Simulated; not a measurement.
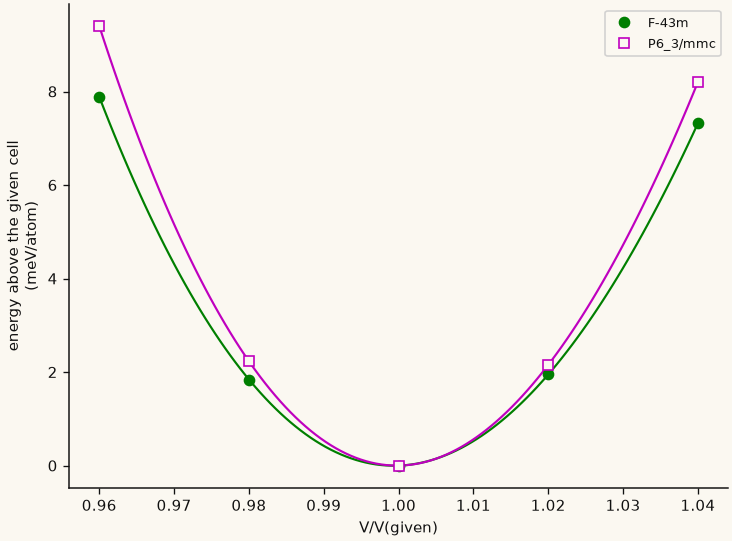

The plot gives the computed energy above the given cell against V/V(given), with one curve for each structure, for LuBi. Each energy curve has its own zero, so the curves don't rank the structures.

How it was computed, with an electronic-structure code: plane-wave density functional theory, PAW datasets, Gaussian smearing 0.05 eV: equation of state, the given cell scaled in volume with shape and atoms relaxed at each volume (as far as symmetry leaves them free); third-order Birch-Murnaghan fit. Level: PBEsol, no spin polarisation.

| setting | value |
| --- | --- |
| PAW set | soft_2 |
| wave cutoff | 420 eV |
| symmetry use | detected |

Settings that differ: F-43m: k mesh 8×8×8; P6_3/mmc: k mesh 8×8×6; V(given) differs: F-43m 40.59 Å³/atom, P6_3/mmc 29.51 Å³/atom.

### Order the curves by fitted bulk modulus, smallest first.

F-43m 37.5, P6_3/mmc 59.5 GPa.

Wall-clock times, where recorded: PBEsol single point (6 runs, 2 to 4 atoms), 3.5 to 43 s each; PBEsol fixed-volume relaxation (4 runs, 4 atoms), 17 to 29 s each. They ran on 4 threads (processor not recorded). This isn't a like-for-like benchmark. The program was a development build.
